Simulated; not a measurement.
# Geometry relaxation, with input and output: Ge (part 2 of 2)

Ge (2 atoms in the cell); DFT PBE+D3(BJ), scalar-relativistic, plane waves, PAW, no spin polarisation; cutoff 420 eV, 15×15×16 k-mesh, Gaussian smearing of 0.1 eV. The structure was made by a generator, so it may or may not be a known phase.

### The program's output, continued
```
SCF iter   1: F=—  HF=-8589.983464 eV  |F-HF|=—  |Δ(HF+E_count)|=         —  Δρ=3.72e-4  dr2=1.79e-6  ethr=1.89e-7  ⟨swp⟩=2.9  Hψ=45418  notcnv=0
preconditioner: auto → LDOS  [metal: Δε(μ)=0.001 eV  Ē_g=22.765 eV  σ=0.100 eV  W_gap=0.01  n_scr=8 (ndim 8)  ℏωp=28.3 eV  f_vac=0.055  D(μ)=0.92/eV (n_scr^D=6)  β→1.0]
SCF iter   2: F=—  HF=-8589.984946 eV  |F-HF|=—  |Δ(HF+E_count)|=   1.48e-3  Δρ=1.40e-5  dr2=2.18e-7  ethr=6.38e-9  ⟨swp⟩=2.3  Hψ=8398  notcnv=0
SCF iter   3: F=—  HF=-8589.984946 eV  |F-HF|=—  |Δ(HF+E_count)|=   5.82e-8  Δρ=7.73e-6  dr2=3.25e-8  ethr=7.80e-10  ⟨swp⟩=2.0  Hψ=12053  notcnv=0
SCF iter   4: F=—  HF=-8589.984946 eV  |F-HF|=—  |Δ(HF+E_count)|=   1.44e-7  Δρ=5.50e-6  dr2=1.31e-8  ethr=1.16e-10  ⟨swp⟩=2.0  Hψ=12053  notcnv=0
SCF iter   5: F=—  HF=-8589.984946 eV  |F-HF|=—  |Δ(HF+E_count)|=   8.84e-9  Δρ=6.76e-7  dr2=1.15e-10  ethr=4.68e-11  ⟨swp⟩=2.0  Hψ=12053  notcnv=0
SCF iter   6: F=-8589.984946 eV  HF=-8589.984946 eV  |F-HF|=3.64e-12  |Δ(HF+E_count)|=  8.22e-10  Δρ=1.65e-7  dr2=1.25e-11  ethr=1.00e-12  ⟨swp⟩=5.7  Hψ=29493  notcnv=0
WARN: dispersion: an atom stands within reach of a switch of its C6 between two reference coordination numbers of its element: through that C6 alone, e_disp changes by 0.025 eV or more while the distances to its neighbours run over a stretch of 0.05 Å that contains this geometry (sites counted from 0 in the run's list of atoms or, in a supercell that it derives, in that cell's: here a list of 2) — site 0 (Ge): coordination number 3.363 (about 3.16 to 3.56 with every neighbour 0.05 Å farther or nearer), switch near 3.408 between the references 2.919 (weight 0.59) and 3.897 (weight 0.41), e_disp changing by some 0.03 eV; site 1 (Ge): coordination number 3.363 (about 3.16 to 3.56 with every neighbour 0.05 Å farther or nearer), switch near 3.408 between the references 2.919 (weight 0.59) and 3.897 (weight 0.41), e_disp changing by some 0.03 eV; some 0.06 eV in sum. This is how the published method behaves, and the energy and the forces stay consistent. Where you compare this geometry's total energy with another's, compare their components.e_disp too, and, where the geometries are yours to choose, keep both on one side of the switch, which a site's coordination number tells: a relaxation that ends in reach of it can search the other side under relax.adjacent_minimum: search, except where no move that the cell, the constraints and the symmetry allow carries the atom there
SCF 6 converged in 6 iterations: F = -8589.984946 eV  dr2 = 1.25e-11
relax step   6: F+E_penalty+E_count = -8589.98494603 eV  Δ(F+E_penalty+E_count) = -2.368e-5 eV  max|allowed force component| = 3.218e-3 eV/Å  Δτ_max = 0.0000 Å  P = -0.015 GPa  Ω = 48.202 Å³  stress off target by 3.37e-2 GPa  SCF on the basis re-selected at this cell (its energy is not comparable with the rows above)  (6 SCF iters)
```

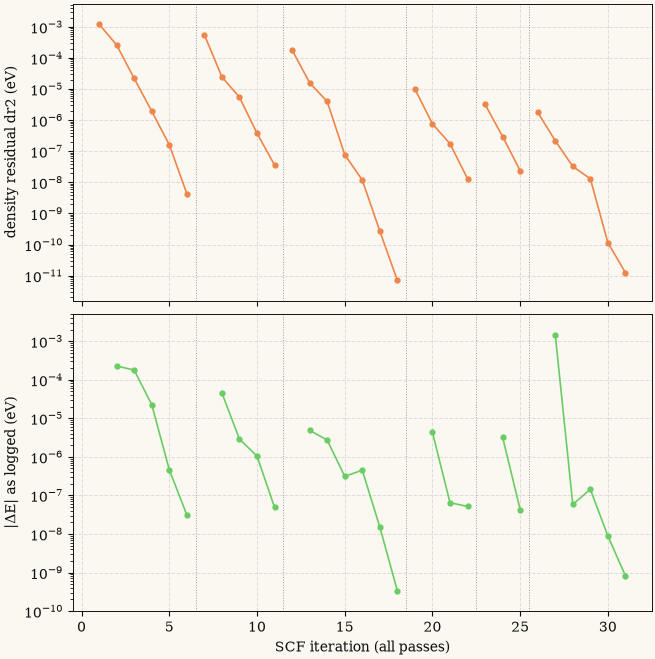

Fig. 1: Convergence of the self-consistent field: density residual dr2 and size of the energy change against the SCF iteration. The dotted lines part the SCF passes of the relaxation: geometry steps, rejected trials and re-solves on a re-selected basis. The 6 passes take 3 to 7 iterations each, 31 in all.

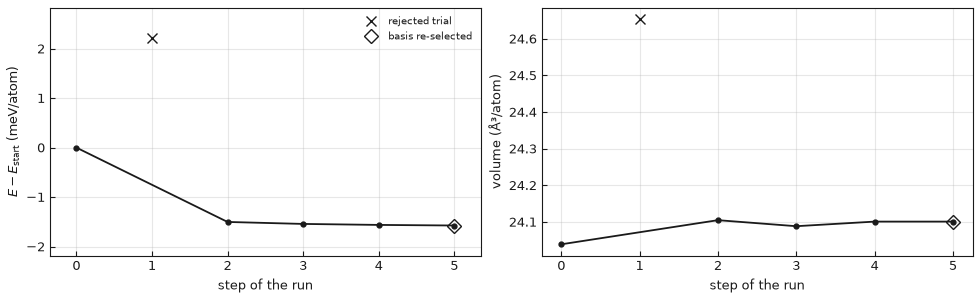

Fig. 2: Progress of the relaxation, step by step (the first geometry is step 0 here and step 1 in the log).

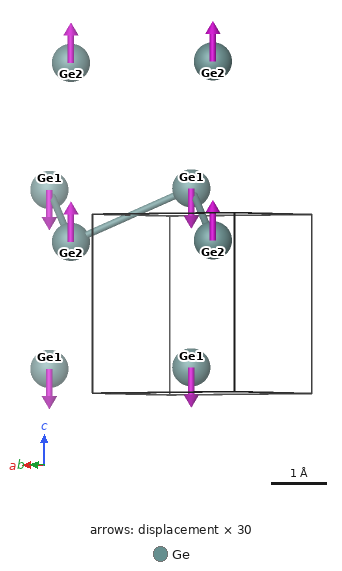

Fig. 3: The starting structure with the displacements (without the part carried along by the change of the cell) as pink arrows, magnified 30 times (ball-and-stick view of the cell of the calculation, repeated 2 × 1 × 2, seen at an oblique angle). The largest moves relative to the cell, 0.025 Å, are those of Ge1 and Ge2. The drawn cell changes as follows: a = b 4.101 → 4.090 Å (−0.2 %), c 3.302 → 3.327 Å (+0.8 %); the volume changes by +0.3 %. Among the contacts that change: Ge1–Ge2 2.562 → 2.541 Å. The space group stays P-3m1 (No. 164). The energy falls by 1.6 meV per atom in 4 geometry steps. The largest force component goes from 0.084 to 0.0032 eV/Å. Pressure: 0.15 GPa at the start and −0.02 GPa at the end. The line search rejected the trial step at point 1 (counted from 0) and went back. A last SCF at the same geometry on a re-selected plane-wave basis shifts the energy by next to nothing (0.0 meV per atom). (Atoms are counted from 1 in the order of the input.)

```
basis re-selected at this cell: Δ(F+E_penalty+E_count) = -2.368e-5 eV, ΔP = +0.000 GPa vs the last step (what re-selecting the basis moved, of the pressure what is left beyond the Pulay correction that the steps carried, after the strain that the cell walked since its last selection, with what the two solves' SCF thresholds leave and, on support functions, any second-order correction that the steps lacked; it is no measure of the basis error at this ecutwfc). This SCF's stress stands 3.37e-2 GPa from its target on what of the cell is left free (relax.cell.stress_tol is 5.00e-2 GPa) and its largest allowed force component is 3.22e-3 eV/Å (relax.f_tol is 1.00e-2 eV/Å): within both
SCF converged after 6 iterations
Free energy (F): -8589.984946 eV
Harris-Foulkes:  -8589.984946 eV  (|F-HF|=3.64e-12)
Internal energy: -8589.980346 eV  (E = F + TS)
E sigma→0 (E₀):  -8589.982646 eV
Entropy (-TS):   -0.004600 eV (-2.300 meV/atom)
Fermi energy:    7.521024 eV
--- Per-component energies (eV) ---
  E_band       = -317.142617
  E_kinetic    = 219.374487
  E_local      = -4916.364601  (includes V_loc(G=0)·N_el)
  E_nonlocal   = 832.509512
  E_hartree    = 2146.045479
  E_xc         = -149.897241
  E_vxc        = -127.357905  (∫ρ·V_xc dr)
  E_paw        = -4035.123630  (= ΣΔE_a)
  E_vpaw       = -617.395682  (= ΣTr[D̂ρ^β])
  E_aug_tail   = 0.000589  (compensation charges beyond the density's cutoff)
  E_ewald      = -2685.891349
  E_disp       = -0.633593  (pairwise vdW)
  E_smearing   = -0.004600  (= −TS)
  E_closure    = 0.000000  (closes the sum)
  Σ components = -8589.984946   (vs F -8589.984946, Δ=0.00e0)
--- Forces (eV/Å), atoms counted from 1 ---
  atom   1  Ge     0.00000000    -0.00000000    -0.00321757
  atom   2  Ge     0.00000000     0.00000000     0.00321757
  max |Σ_I F_I| component: 4.63e-18 eV/Å
--- Stress (GPa, compression-positive) ---
       -0.006228       0.000000       0.000000
        0.000000      -0.006228      -0.000000
        0.000000      -0.000000      -0.033687
  P = ⅓ Tr σ = -0.0154 GPa (-0.154 kbar)
--- Band table (eV; the first three rows and the last of 376) ---
  k-point 0: bands = ["-16.9900", "-16.9900", "-16.9387", "-16.9228", "-16.9228", "-16.9191", "-16.8077", "-16.8077", "-16.7680", "-16.7680", "-4.3107", "5.0413", "6.5576", "6.5576", "9.9870", "10.5814", "10.5814", "10.8675"]
  k-point 1: bands = ["-16.9904", "-16.9904", "-16.9373", "-16.9239", "-16.9239", "-16.9180", "-16.8071", "-16.8071", "-16.7679", "-16.7679", "-4.2660", "4.9999", "6.5981", "6.5981", "9.1071", "10.6163", "10.6163", "11.7866"]
  k-point 2: bands = ["-16.9915", "-16.9915", "-16.9333", "-16.9269", "-16.9269", "-16.9151", "-16.8054", "-16.8054", "-16.7675", "-16.7675", "-4.1334", "4.8221", "6.7175", "6.7175", "8.1200", "10.7179", "10.7179", "12.8123"]
  k-point 375: bands = ["-16.9990", "-16.9656", "-16.9656", "-16.9023", "-16.8732", "-16.8570", "-16.8570", "-16.8262", "-16.8262", "-16.7288", "0.3027", "0.3027", "4.7536", "4.7536", "5.0712", "9.2662", "14.1483", "14.1483"]
--- Relaxed structure (5 steps of the walk, 4 accepted, 1 SCFs on fresh bases) ---
  F+E_penalty+E_count = -8589.98494603 eV   max|allowed force component| = 3.218e-3 eV/Å   (the final SCF, on the basis selected at the relaxed cell)
  cell:  # Å, volume = 48.2016 Å³
    - [4.090407560238743, 2.879572200431069e-11, 9.439357883568007e-30]
    - [-2.0452037801443095, 3.5423968589842807, 7.182211863825278e-34]
    - [7.599952942741494e-30, 4.387284686274352e-30, 3.3265803533704923]
  atoms:
    - { symbol: Ge, position: [0.6666666666666666, 0.3333333333333333, 0.14086139290197533] }
    - { symbol: Ge, position: [0.3333333333333333, 0.6666666666666666, 0.8591386070980246] }
```

### Trajectory as extended XYZ (Å, eV, eV/Å), 6 frames, from step=1 to step=6
```
2
Lattice="4.1006 0.0000 0.0000 -2.0503 3.5512 0.0000 0.0000 0.0000 3.3015" Properties=species:S:1:pos:R:3:forces:R:3 step=1 energy=-8589.98180 pressure_GPa=0.15
Ge    2.0503    1.1837    0.4898    0.0000   0.0000  -0.0843
Ge    0.0000    2.3675    2.8118    0.0000   0.0000   0.0843
2
Lattice="4.1122 0.0000 0.0000 -2.0561 3.5613 0.0000 0.0000 0.0000 3.3671" Properties=species:S:1:pos:R:3:forces:R:3 step=2 energy=-8589.97735 pressure_GPa=-1.99 accepted=F
Ge    2.0561    1.1871    0.4719    0.0000   0.0000  -0.0194
Ge    0.0000    2.3742    2.8951    0.0000   0.0000   0.0194
2
Lattice="4.0883 0.0000 0.0000 -2.0441 3.5405 0.0000 0.0000 0.0000 3.3306" Properties=species:S:1:pos:R:3:forces:R:3 step=3 energy=-8589.98480 pressure_GPa=-0.08
Ge    2.0441    1.1802    0.4737    0.0000   0.0000  -0.0176
Ge    0.0000    2.3604    2.8569    0.0000   0.0000   0.0176
2
Lattice="4.0868 0.0000 0.0000 -2.0434 3.5393 0.0000 0.0000 0.0000 3.3307" Properties=species:S:1:pos:R:3:forces:R:3 step=4 energy=-8589.98488 pressure_GPa=-0.02
Ge    2.0434    1.1798    0.4706    0.0000   0.0000  -0.0059
Ge    0.0000    2.3595    2.8601    0.0000   0.0000   0.0059
2
Lattice="4.0904 0.0000 0.0000 -2.0452 3.5424 0.0000 0.0000 0.0000 3.3266" Properties=species:S:1:pos:R:3:forces:R:3 step=5 energy=-8589.98492 pressure_GPa=-0.02
Ge    2.0452    1.1808    0.4686    0.0000   0.0000  -0.0032
Ge    0.0000    2.3616    2.8580    0.0000   0.0000   0.0032
2
Lattice="4.0904 0.0000 0.0000 -2.0452 3.5424 0.0000 0.0000 0.0000 3.3266" Properties=species:S:1:pos:R:3:forces:R:3 step=6 energy=-8589.98495 pressure_GPa=-0.02
Ge    2.0452    1.1808    0.4686    0.0000   0.0000  -0.0032
Ge    0.0000    2.3616    2.8580    0.0000   0.0000   0.0032
```

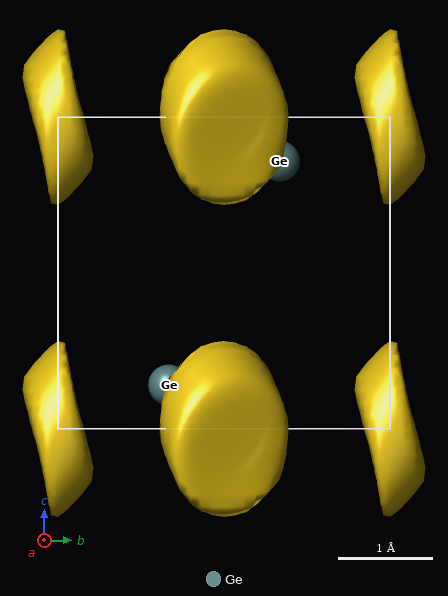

Fig. 4: Isosurface of the electron localisation function at 0.55 (yellow), seen along the a axis. Core shells and regions of very low density are left out. Sticks mark near contacts. The outline is the cell set on symmetry axes. Along the contacts the grid gives the following. Ge–Ge (2.54 Å): the ELF peaks at about 0.70 between the atoms. The plotted fields are those of the smooth pseudo-waves, so they aren't physical inside the PAW spheres.

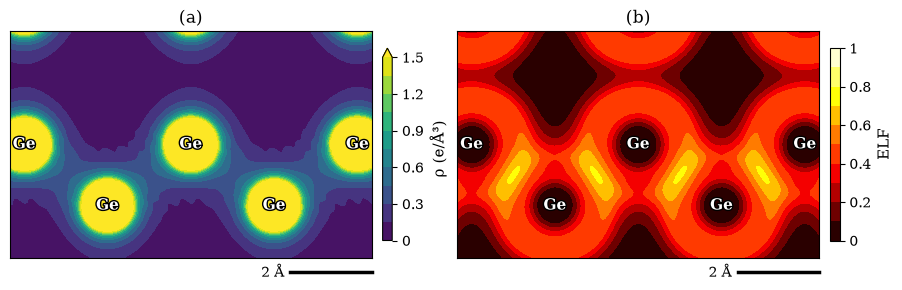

Fig. 5: (a) valence charge density (pseudo); (b) electron localisation function on the (101̄) plane of the conventional cell. The plane passes through Ge nuclei. Ge–Ge (2.54 Å): ρ at the midpoint is about 0.42 e/Å³; the ELF peaks at about 0.70 between the atoms. Away from the nuclei the density in this plane falls to 0.01 e/Å³ at its lowest.

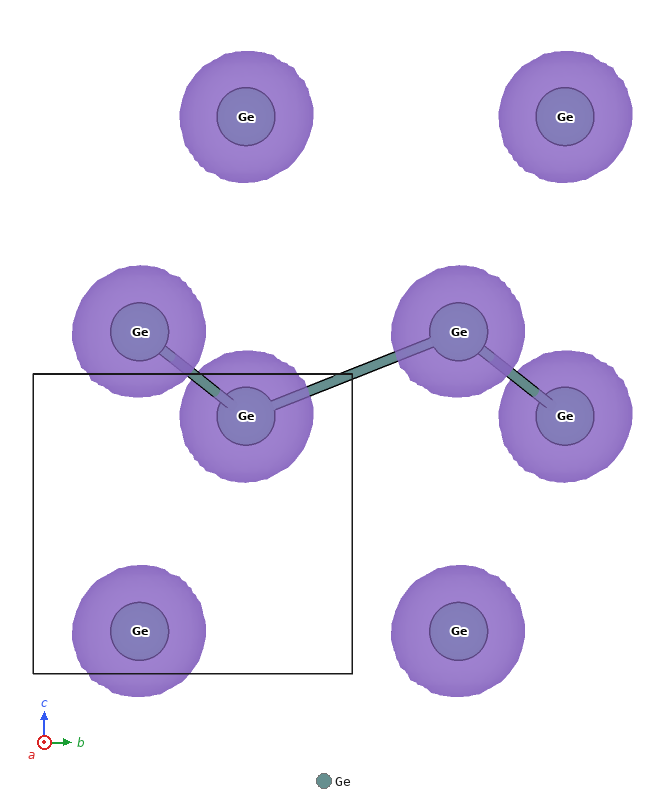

Fig. 6: Isosurface of the valence charge density (pseudo) at 1 e/Å³ (purple), seen along the a axis. Sticks mark near contacts. The outline is the cell set on symmetry axes. At this value the density breaks into separate islands; it holds about 70 % of the electrons treated as valence (semicore included). It is pinched off along the Ge–Ge (2.54 Å) contacts. On the grid the lowest density along these lines, outside the cores, is 0.42 e/Å³ (Ge–Ge, 2.54 Å).

This output came from the following input.

### Input file
```yaml
crystal:
  lattice:
    - [4.1006093387, 0.0, 0.0]
    - [-2.0503046694, 3.5512318583, 0.0]
    - [0.0, 0.0, 3.3015359317]
  atoms:
    - { symbol: Ge, position: [0.6666666667, 0.3333333333, 0.1483463282] }
    - { symbol: Ge, position: [0.3333333333, 0.6666666667, 0.8516536718] }
basis:
  ecutwfc: 420
kpoints:
  mp_grid: { grid: [15, 15, 16] }
hamiltonian:
  xc: pbe
  dispersion: d3bj
scf:
  occupations: { method: gaussian, width: 0.1 }
output:
  forces: true
  stress: true
  eigenvalues: true
  write_density: true
  write_potential: true
  elf: true
  volumetric_format: npy
relax:
  adjacent_minimum: "off"
  f_tol: 0.01
  max_steps: 80
  cell: { stress_tol: 0.05 }
```

Command:
```bash
dft run input.yaml --threads 1 --pin off --max-ram 2048MiB --backend cpu --events-out ev --progress --plain --runs-dir out
```

### Key numbers

| quantity | value |
| --- | --- |
| outcome | converged |
| space group (tolerance 0.01 Å) | P-3m1 (164) |
| electrons treated | 28 |
| free energy | −8589.9849 eV |
| Fermi energy | 7.521 eV |
| gap on the k-point mesh | none (metallic) |
| pressure | −0.02 GPa |
| final volume | 48.20 Å³ |
| largest force (length of the vector) at the end | 0.003 eV/Å |
| final cell | a = 4.090 Å, b = 4.090 Å, c = 3.327 Å, α = 90.00°, β = 90.00°, γ = 120.00° |
| hardware | 1 thread of Arm Neoverse V2, 24 GiB of memory available, shared host |
| wall time | 83 s |
| peak memory | 0.55 GiB |
